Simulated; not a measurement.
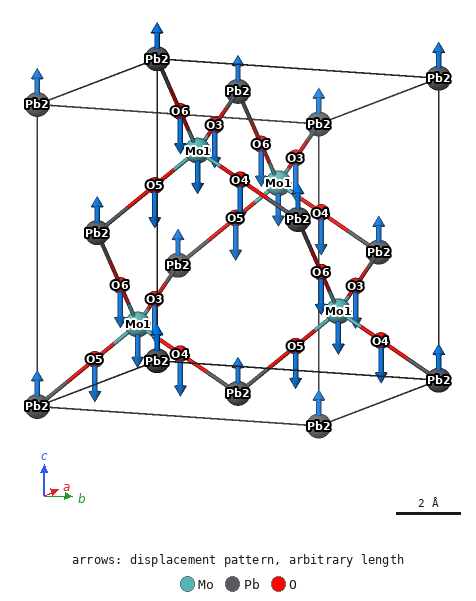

One vibrational mode of solid MoPbO₄ (a generated structure) at the zone centre. The blue arrows are the displacements of the atoms (eigenvector over the root of the mass), of arbitrary overall length and sign. The picture is a ball-and-stick view of the conventional cell (4 times the calculation's cell), seen from a free direction. Lengths and directions refer to the drawn axes.

The calculation used DFT PBE, scalar-relativistic, plane waves, PAW. Settings: plane-wave cutoff 420 eV; k-point mesh 4 × 4 × 4; occupations fixed; no spin polarisation.

Frequencies are those without the non-analytic (LO–TO) term.

Question: What mode is this, and where does it lie in the spectrum?

Answer: This is the T₂ mode (triply degenerate; one member of the set is drawn) at 15.6 meV, optical level 2 of 6, counted from below, infrared- and Raman-active by symmetry. The O and Mo sublattices move against the Pb sublattice, along c; the kinetic energy is shared as Pb 43 %, Mo 32 %, O 25 %. Its infrared intensity is 10 (D/Å)²/amu for the set.

Run time: the PBE phonon run behind this took 2.1 min of wall time on one thread of AMD EPYC 7R43 (Zen 3), with a peak memory of 1.1 GiB. Launch command: `dft run input.yaml --threads 1 --pin off --max-ram 2560MiB --backend cpu --events-out ev --progress --plain --runs-dir out`. The host was shared with other jobs. The program was a development build.
